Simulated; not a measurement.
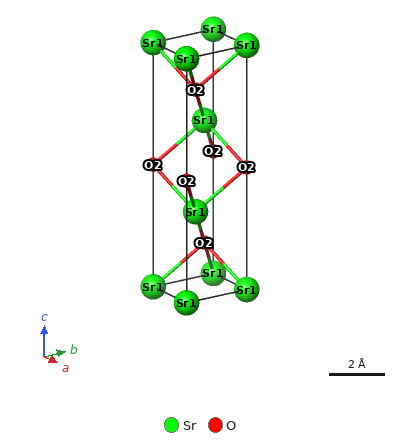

The input geometry of run 1 (ball-and-stick view of the cell 3 times as large as that of the calculation, set on its symmetry axes, seen slightly off an axis; atoms are numbered from 1 in the order of the input). An atom can appear more than once, as a periodic image. Near neighbours in the periodic cell (some may lie outside the picture): Sr has 6 O at 2.54 Å; O has 6 Sr at 2.54 Å.

## What a change does: band-structure calculation on SrO

System: SrO (R-3m, 2 atoms in the cell).
Method of run 1: DFT, PBE, plane waves, PAW, no spin polarisation.

The structure was built on a prototype by a generator. The geometry comes from this level: r2SCAN (a point of a series of strains). Text and figures count atoms from 1; the logs count them from 0 in places.

Input, run 1:
```yaml
crystal:
  lattice:
    - [0.1150148237, 2.5917114565, 2.5917114565]
    - [2.5917114565, 0.1150148237, 2.5917114565]
    - [2.5917114565, 2.5917114565, 0.1150148237]
  atoms:
    - { symbol: Sr, position: [0.0, 0.0, 0.0] }
    - { symbol: O, position: [0.5, 0.5, 0.5] }
kpoints:
  mp_grid: { grid: [8, 8, 8] }
  band_path:
    path:
      - [0.0, 0.0, 0.0]
      - [0.5, 0.0, 0.5]
      - [0.625, 0.25, 0.625]
      - [0.375, 0.375, 0.75]
      - [0.5, 0.5, 0.5]
      - [0.5, 0.25, 0.75]
      - [0.0, 0.5, 0.5]
    npoints: 1
hamiltonian:
  xc: pbe
scf:
  occupations: { method: fermi_dirac, width: 0.02 }
  n_extra_bands: 4
output:
  forces: true
  stress: true
  eigenvalues: true
```

Launched with:
```bash
dft run input.yaml --threads 2 --pin off --max-ram 20275MiB --backend cpu --events-out ev --progress --plain --runs-dir out
```

Hardware: 2 threads of AMD EPYC (Zen 3), 144 GiB of memory available, shared host.

Output, shortened to warnings, some set-up lines, iterations and results (run 1):
```
Basis set: ecut = 420 eV, 641 PW (Γ), exchange–correlation on 50×50×50 points (8 copies of the dense FFT grid, shifted against one another)
Symmetry: 12 space group operations
k-points: 65 of 512
Initial density: superposition of atomic densities (neutral atoms: chi_scale 0, normalization atom), corrected by the library's trained network
[...]
SCF iter   1: F=—  HF=-4114.535846 eV  |F-HF|=—  |Δ(HF+E_count)|=         —  Δρ=4.33e-4  dr2=1.11e-5  ethr=1.77e-3  ⟨swp⟩=9.0  Hψ=6369  notcnv=0
SCF iter   2: F=—  HF=-4114.536724 eV  |F-HF|=—  |Δ(HF+E_count)|=   8.77e-4  Δρ=4.41e-4  dr2=6.29e-5  ethr=6.95e-8  ⟨swp⟩=4.1  Hψ=2766  notcnv=0
SCF iter   3: F=—  HF=-4114.536746 eV  |F-HF|=—  |Δ(HF+E_count)|=   2.22e-5  Δρ=2.07e-4  dr2=1.09e-5  ethr=6.95e-8  ⟨swp⟩=2.8  Hψ=1251  notcnv=0
SCF iter   4: F=—  HF=-4114.536772 eV  |F-HF|=—  |Δ(HF+E_count)|=   2.63e-5  Δρ=6.85e-5  dr2=1.75e-6  ethr=6.83e-8  ⟨swp⟩=3.0  Hψ=1279  notcnv=0
SCF iter   5: F=—  HF=-4114.536772 eV  |F-HF|=—  |Δ(HF+E_count)|=   2.21e-7  Δρ=3.54e-5  dr2=4.61e-7  ethr=1.09e-8  ⟨swp⟩=1.0  Hψ=780  notcnv=0
SCF iter   6: F=—  HF=-4114.536772 eV  |F-HF|=—  |Δ(HF+E_count)|=   8.18e-8  Δρ=1.80e-5  dr2=1.24e-7  ethr=2.88e-9  ⟨swp⟩=1.0  Hψ=782  notcnv=0
SCF iter   7: F=-4114.536772 eV  HF=-4114.536772 eV  |F-HF|=1.51e-8  |Δ(HF+E_count)|=   2.42e-8  Δρ=6.81e-6  dr2=1.73e-8  ethr=6.25e-10  ⟨swp⟩=4.9  Hψ=2653  notcnv=0
SCF 1 converged in 7 iterations: F = -4114.536772 eV  dr2 = 1.73e-8
NSCF: frozen V_eff on 7 k-points
SCF converged after 7 iterations
Free energy (F): -4114.536772 eV
Harris-Foulkes:  -4114.536772 eV  (|F-HF|=1.51e-8)
Internal energy: -4114.536772 eV  (E = F + TS)
E sigma→0 (E₀):  -4114.536772 eV
Fermi energy:    10.114452 eV
--- Per-component energies (eV) ---
  E_band       = -48.837008
  E_kinetic    = 424.951108
  E_local      = -842.047765  (includes V_loc(G=0)·N_el)
  E_nonlocal   = 250.402090
  E_hartree    = 226.958503
  E_xc         = -249.986612
  E_vxc        = -259.999849  (∫ρ·V_xc dr)
  E_paw        = -2852.487015  (= ΣΔE_a)
  E_vpaw       = -76.060331  (= ΣTr[D̂ρ^β])
  E_aug_tail   = 0.002423  (compensation charges beyond the density's cutoff)
  E_ewald      = -1072.329503
  E_smearing   = -0.000000  (= −TS)
  E_closure    = -0.000000  (closes the sum)
  Σ components = -4114.536772   (vs F -4114.536772, Δ=0.00e0)
--- Forces (eV/Å), atoms counted from 1 ---
  atom   1  Sr     0.00000000    -0.00000000     0.00000000
  atom   2  O      0.00000000    -0.00000000     0.00000000
  max |Σ_I F_I| component: 1.26e-29 eV/Å
--- Stress (GPa, compression-positive) ---
        7.324298      -2.734981      -2.734981
       -2.734981       7.324298      -2.734981
       -2.734981      -2.734981       7.324298
  P = ⅓ Tr σ = 7.3243 GPa (73.243 kbar)
```

The input of run 2 differs as follows (lines with − go, lines with + come):
```diff
-  xc: pbe
+  xc: r2scan
-  occupations: { method: fermi_dirac, width: 0.02 }
+  occupations: { method: fixed }
```

What does this change do to the results?

The total energies belong to different methods, so their difference says nothing on which is more stable or more accurate. The gap on the mesh goes from 3.20 to 3.68 eV. The pressure goes from 7.32 to 5.57 GPa. The functional changes from PBE to r2SCAN. The number of SCF iterations is the same. The default cutoff goes from 420 to 500 eV with the change. The plane waves at Γ go from 641 to 827.

Output, shortened to warnings, some set-up lines, iterations and results (run 2):
```
Basis set: ecut = 500 eV, 827 PW (Γ), exchange–correlation on 108×108×108 points (64 copies of the dense FFT grid, shifted against one another)
Symmetry: 12 space group operations
k-points: 65 of 512
Initial density: superposition of atomic densities (neutral atoms: chi_scale 0, normalization atom), corrected by the library's trained network
[...]
SCF iter   1: F=—  HF=-4126.899600 eV  |F-HF|=—  |Δ(HF+E_count)|=         —  Δρ=8.62e-3  dr2=3.17e-2  dr2_τ=6.33e-2  ethr=1.77e-3  ⟨swp⟩=6.0  Hψ=5033  notcnv=0  defer=121
SCF iter   2: F=—  HF=-4126.989619 eV  |F-HF|=—  |Δ(HF+E_count)|=   9.00e-2  Δρ=8.42e-3  dr2=1.27e-2  dr2_τ=3.36e-3  ethr=1.98e-4  ⟨swp⟩=2.5  Hψ=1924  notcnv=0  defer=124
SCF iter   3: F=—  HF=-4126.987021 eV  |F-HF|=—  |Δ(HF+E_count)|=   2.60e-3  Δρ=2.43e-3  dr2=9.77e-4  dr2_τ=1.10e-4  ethr=7.92e-5  ⟨swp⟩=2.0  Hψ=1104  notcnv=0  defer=130
SCF iter   4: F=—  HF=-4126.986996 eV  |F-HF|=—  |Δ(HF+E_count)|=   2.51e-5  Δρ=5.68e-4  dr2=8.97e-5  dr2_τ=9.84e-6  ethr=6.11e-6  ⟨swp⟩=2.7  Hψ=1233  notcnv=0  defer=130
SCF iter   5: F=—  HF=-4126.986985 eV  |F-HF|=—  |Δ(HF+E_count)|=   1.03e-5  Δρ=1.25e-4  dr2=4.62e-6  dr2_τ=2.75e-7  ethr=5.61e-7  ⟨swp⟩=2.1  Hψ=1008  notcnv=0  defer=114
SCF iter   6: F=—  HF=-4126.986985 eV  |F-HF|=—  |Δ(HF+E_count)|=   4.82e-7  Δρ=2.73e-5  dr2=2.50e-7  dr2_τ=2.73e-8  ethr=2.89e-8  ⟨swp⟩=2.4  Hψ=1119  notcnv=0  defer=121
SCF iter   7: F=-4126.986985 eV  HF=-4126.986985 eV  |F-HF|=1.83e-8  |Δ(HF+E_count)|=   6.15e-9  Δρ=8.48e-6  dr2=2.40e-8  dr2_τ=7.44e-10  ethr=6.25e-10  ⟨swp⟩=9.1  Hψ=4829  …
SCF 1 converged in 7 iterations: F = -4126.986985 eV  dr2 = 2.40e-8
NSCF: frozen V_eff on 7 k-points
SCF converged after 7 iterations
Free energy (F): -4126.986985 eV
Harris-Foulkes:  -4126.986985 eV  (|F-HF|=1.83e-8)
Internal energy: -4126.986985 eV  (E = F + TS)
E sigma→0 (E₀):  -4126.986985 eV
Fermi energy:    8.185854 eV
--- Per-component energies (eV) ---
  E_band       = -60.447166
  E_kinetic    = 426.341046
  E_local      = -842.838757  (includes V_loc(G=0)·N_el)
  E_nonlocal   = 249.153206
  E_hartree    = 228.050863
  E_xc         = -239.815235
  E_vxc        = -287.469402  (∫ρ·V_xc dr)
  E_paw        = -2875.371631  (= ΣΔE_a)
  E_vpaw       = -78.158858  (= ΣTr[D̂ρ^β])
  E_aug_tail   = 0.001004  (compensation charges beyond the density's cutoff)
  E_vtau       = 16.425575  (kinetic-family band-sum trace: ∫τ·v_τ [+ j·A + Jᵃ·Aᵃ] dr)
  E_ewald      = -1072.329503
  E_core_change = -0.177977  (= ΣΔE_core)
  E_smearing   = -0.000000  (= −TS)
  E_closure    = 0.000000  (closes the sum)
  Σ components = -4126.986985   (vs F -4126.986985, Δ=0.00e0)
--- Forces (eV/Å), atoms counted from 1 ---
  atom   1  Sr     0.00000000     0.00000000    -0.00000000
  atom   2  O     -0.00000000    -0.00000000    -0.00000000
  max |Σ_I F_I| component: 5.26e-30 eV/Å
--- Stress (GPa, compression-positive) ---
        5.570582      -2.785625      -2.785625
       -2.785625       5.570582      -2.785625
       -2.785625      -2.785625       5.570582
  P = ⅓ Tr σ = 5.5706 GPa (55.706 kbar)
```

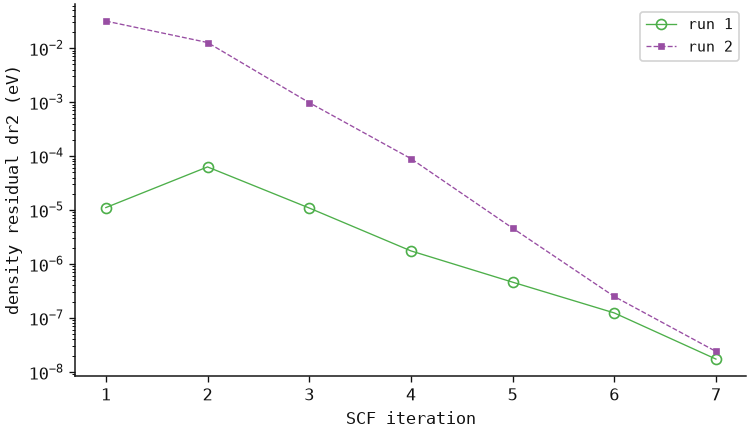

Convergence of the two runs: density residual dr2 against the SCF iteration. Run 1 takes 7 iterations in all, and run 2 takes 7.

The two runs side by side:

| quantity | run 1 | run 2 |
| --- | --- | --- |
| outcome | converged | converged |
| free energy per atom (eV) | −2057.2684 | −2063.4935 |
| gap on the mesh (eV) | 3.20 | 3.68 |
| pressure (GPa) | 7.32 | 5.57 |
| largest force (eV/Å) | 0.000 | 0.000 |
| SCF iterations | 7 | 7 |
| irreducible k-points | 65 | 65 |
| plane waves at Γ | 641 | 827 |
| wall time (shared host) | 0.82 s | 1.8 s |

For run 1: The cell is under a pressure of 7.3 GPa at this level, so it is not at its volume of zero pressure. For run 2: The cell is under a pressure of 5.6 GPa at this level, so it is not at its volume of zero pressure.
